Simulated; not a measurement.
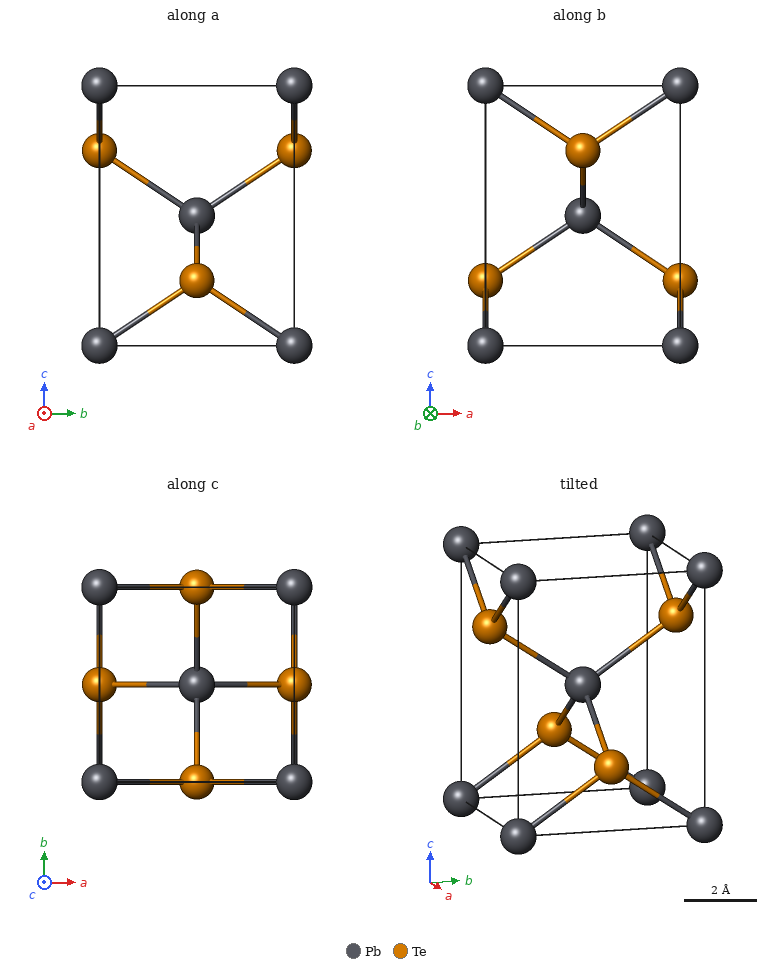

The crystal in a ball-and-stick representation, seen along the a axis, along the b axis, along the c axis and slightly off an axis. Atoms at the boundary of the conventional unit cell (the box) are drawn once for each face, edge or corner they touch.

Lattice parameters: a = 5.457 Å, b = 5.457 Å, c = 7.283 Å, α = 90.00°, β = 90.00°, γ = 90.00°. Put a along x and b in the xy plane.

**Give the atomic positions as a POSCAR file.**

```
Pb Te
1.0
     5.457    0.000    0.000
     0.000    5.457    0.000
     0.000    0.000    7.283
Pb Te
2 2
Direct
  0.0000 0.0000 0.0000
  0.5000 0.5000 0.5000
  0.0000 0.5000 0.2500
  0.5000 0.0000 0.7500
```

It derives from a structure type filled with these elements by a generator (whether the compound takes this form wasn't checked). The cell was then strained or its atoms displaced on purpose. A calculation with the program used it as input.

Cost: the PBE single point behind this (2 atoms in its input) took 4.1 s of wall time on 4 threads (processor not recorded). The program was a development build.
